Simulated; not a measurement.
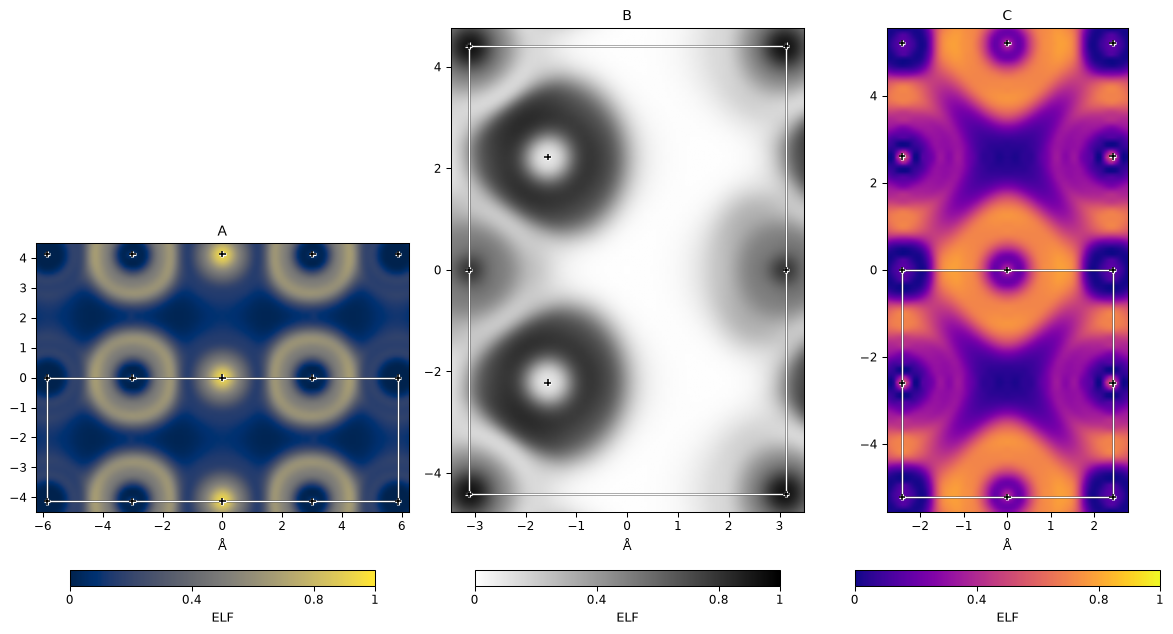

The ELF of 3 systems, each on a plane through atoms (crosses mark nuclei in the plane).

The calculation used an electronic-structure code, DFT PBE, scalar-relativistic, plane waves, PAW.

System 1: AlGaAs₂, the (010) plane of the conventional cell. Space group P4/mmm; a structure generated by program, which may or may not match a known phase.

System 2: Zn₃CdTe₄, the (100) plane of the conventional cell. Space group Cmmm; a structure generated by program, which may or may not match a known phase.

System 3: CdHg₃Se₄, the (110) plane of the conventional cell. Space group P-43m; a structure generated by program, which may or may not match a known phase.

> Which map belongs to which system?

Panel A is system 2, Zn₃CdTe₄: the plane holds Zn, Cd and Te. Zn–Te (2.86 Å): the ELF peaks at about 0.65 in the valence shell of Te, 1.3 Å from its nucleus, and drops to about 0.20 between the two atoms. Panel B is system 3, CdHg₃Se₄: the plane holds Cd, Hg and Se. Cd–Se (2.69 Å): the ELF is about 0.40 at the midpoint and 0.15 at its lowest between the atoms. Panel C is system 1, AlGaAs₂: the plane holds Al, Ga and As. Al–As (2.42 Å): the ELF peaks at about 0.80 between the atoms.

Timing: 3 timed runs behind this (PBE cell relaxation; inputs of 4 to 8 atoms) took 59 s to 8.2 min of wall time each, on one thread of Intel Xeon Platinum 8259CL (Skylake/Cascade Lake) or Intel Xeon Platinum 8559C (Emerald Rapids). The hosts were shared with other jobs. The program was a development build.
